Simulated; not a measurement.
System: HgO, space group Fm-3m (No. 225) (one of a set of cubic test structures, which need not be the stable phase).

One of the inputs:
```
crystal:
  lattice:
    - [0.0, 2.444325830888, 2.444325830888]
    - [2.444325830888, 0.0, 2.444325830888]
    - [2.444325830888, 2.444325830888, 0.0]
  atoms:
    - { symbol: Hg, position: [0, 0, 0] }
    - { symbol: O, position: [0.5, 0.5, 0.5] }
kpoints:
  mp_grid: { grid: [12, 12, 12] }
hamiltonian:
  xc: r2scan
  pseudopotentials:
    kind: all_electron
    nuclear_model: point
    lapw: { basis_error: "0.25 meV" }
    relativity: scalar
    dirac_shells: { Hg: ["4p", "4d"] }
scf:
  occupations: { method: fermi_dirac, width: 0.1 }
  convergence: { dr2_threshold: "1e-9 eV" }
  max_iter: 300
output:
  forces: true
  stress: true
```

Command:
```bash
dft run input.yaml --threads 2
```

How it was computed, with a development build: equation of state of a cubic crystal from periodic Kohn-Sham density functional theory without spin, third-order Birch-Murnaghan fit to the free energies; pressure of the converged LAPW basis. Level: r2SCAN.

- structure type: rock salt
- atoms in cell: 2
- space group number: 225
- lattice centring: face-centred primitive
- k mesh: 12×12×12
- occupation method: Fermi–Dirac
- occupation width: 0.1 eV
- datasets: all-electron LAPW
- density tolerance: 1e−09 eV
- bands: 32
- dirac shells: (Hg 4p, Hg 4d)
- dirac inner shells: yes
- nucleus: point
- search for lower states: default

Predict the energy above the lowest point and pressure against volume. The volume takes the values 13.71, 14.16, 14.60, 15.05, 15.50 Å³/atom.

A third-order Birch–Murnaghan fit gives V0 = 14.33 Å³/atom, B0 = 134 GPa and B′ = 5.0. The energy above the lowest point is 11.3 meV/atom at volume 13.71 Å³/atom and 33.4 meV/atom at 15.50 Å³/atom; the lowest computed point is at volume 14.16 Å³/atom (0.0 meV/atom), and no other minimum shows among the points. The pressure falls from 6.6 GPa at volume 13.71 Å³/atom to −8.7 GPa at 15.50 Å³/atom, and changes sign near 14.34 Å³/atom.

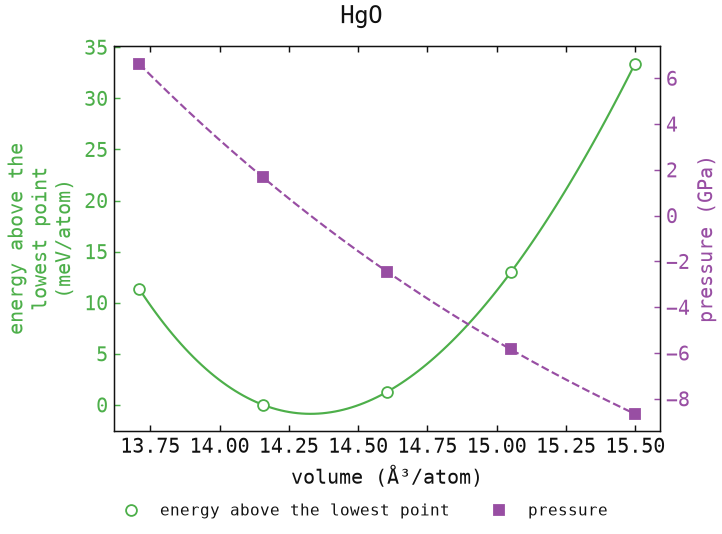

Keep in mind: cubic model structure, not the ambient form.
